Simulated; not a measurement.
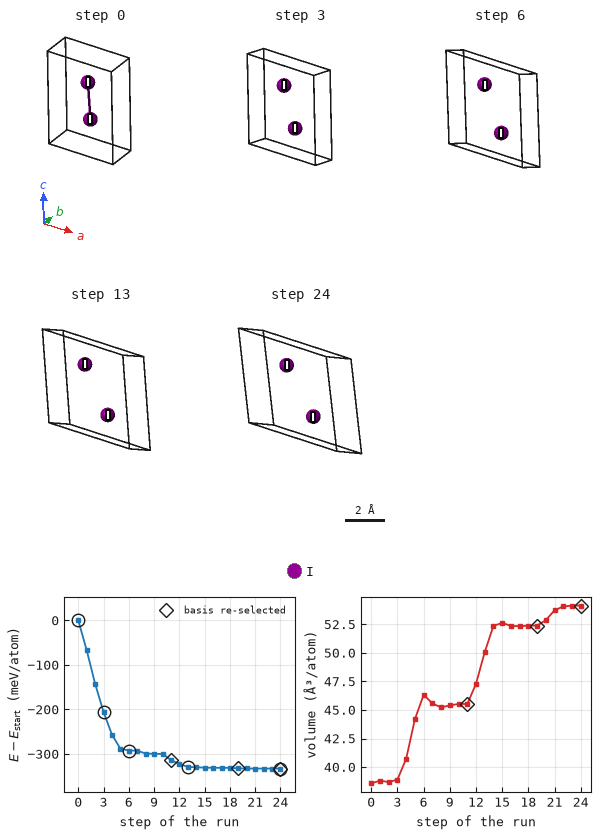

Frames of a relaxation of crystalline I (a generated structure, set up in Imma), marked on the history of the run. The picture is a ball-and-stick view of the cell of the calculation, seen slightly off an axis.

All numbers below come from DFT, PAW plane waves, PBE.

Input file:
```yaml
crystal:
  lattice:
    - [0.0, 0.0, 3.609759]
    - [3.352829, -3.186497, 1.804879]
    - [3.352829, 3.186497, -1.804879]
  atoms:
    - { symbol: I, position: [0.443, 0.75, 0.25] }
    - { symbol: I, position: [0.557, 0.25, 0.75] }
  symmetry: { tolerance: 0.0003 }
kpoints:
  mp_grid: { grid: [6, 6, 6], shift: [0, 0, 0] }
magnetization:
  spin_polarized: false
scf:
  occupations: { method: fermi_dirac, width: 0.043 }
  eigensolver: { kind: davidson }
hamiltonian:
  pseudopotentials: { kind: paw }
  xc: pbe
basis:
  ecutwfc: 420
  precision: f64
output:
  forces: true
  stress: true
  eigenvalues: true
  write_density: true
  write_potential: true
  elf: true
  volumetric_format: npy
relax:
  max_steps: 40
  cell: {}
  f_tol: 0.1
  max_displacement: 0.1
accuracy: medium
```

Run as
```bash
dft run input.yaml --threads 1 --pin off --max-ram 2560MiB --backend cpu --events-out ev --progress --plain --runs-dir out
```

### Describe the path.

The largest moves relative to the cell, 0.54 Å, are those of I1 and I2. I1 goes along +a. The drawn cell changes as follows: a 3.610 → 4.957 Å (+37.3 %), b = c 4.965 → 5.360 Å (+7.9 %), α 95.0° → 114.4°, β 111.3° → 117.5°, γ 68.7° → 62.5°; the volume changes by +40.4 %. Some distances before and after: I1–I1 3.610 → 4.957 Å, I1–I2 3.478 → 4.805 Å, I1–I2 (another image) 3.378 → 2.947 Å, I1–I2 (another image) 3.882 → 4.247 Å. Among the angles between lasting bonds that change: I2–I1–I2 166.0° → 160.1°. The space group stays Imma (No. 74). Over 21 accepted moves (24 points after the start) the energy falls by 333 meV per atom. Largest force component: 0.42 eV/Å at the start, 0.00021 eV/Å at the end. Pressure: 0.37 GPa at the start and 0.00 GPa at the end. The SCF was repeated 3 times at an unchanged geometry on a basis and grid sized afresh for the cell, which shifted the energy by 13.9 meV per atom at most. Energy changes below include the shifts from bases selected anew. From step 0 to 3: I atoms move most (0.27 Å), volume +0.9 %, energy −206 meV per atom. From step 3 to 6: I atoms move most (0.12 Å), volume +19.1 %, energy −86.2 meV per atom. From step 6 to 13: I atoms move most (0.05 Å), volume +8.1 %, energy −36.9 meV per atom. From step 13 to 24: I atoms move most (0.02 Å), volume +8.1 %, energy −3.8 meV per atom.

Run time: the run behind this (2 atoms in its input) took 1.7 min on one thread of Intel Xeon Platinum 8488C (Sapphire Rapids). The host was shared, so the time is rough. The program was a development build.
